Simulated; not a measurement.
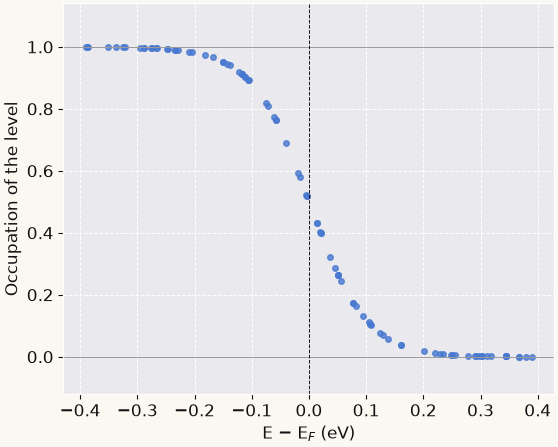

Occupations of the one-electron levels of the k mesh against their energy, from a run on LaMg₃, space group Pm-3m (No. 221), 4 atoms in the cell, with the program.

### Which smearing scheme was used (Fermi-Dirac, Gaussian, Methfessel-Paxton or cold), and about what width?

Fermi-Dirac smearing with a width of 0.05 eV. The occupations stay between 0 and 1 and have long exponential tails; the slope at the Fermi level is 1/(4 × width).

Time and hardware: the run behind this (4 atoms in its input) took 33 s of wall time on one thread of Arm Neoverse V1. The host was shared with other jobs. The program was a development build.
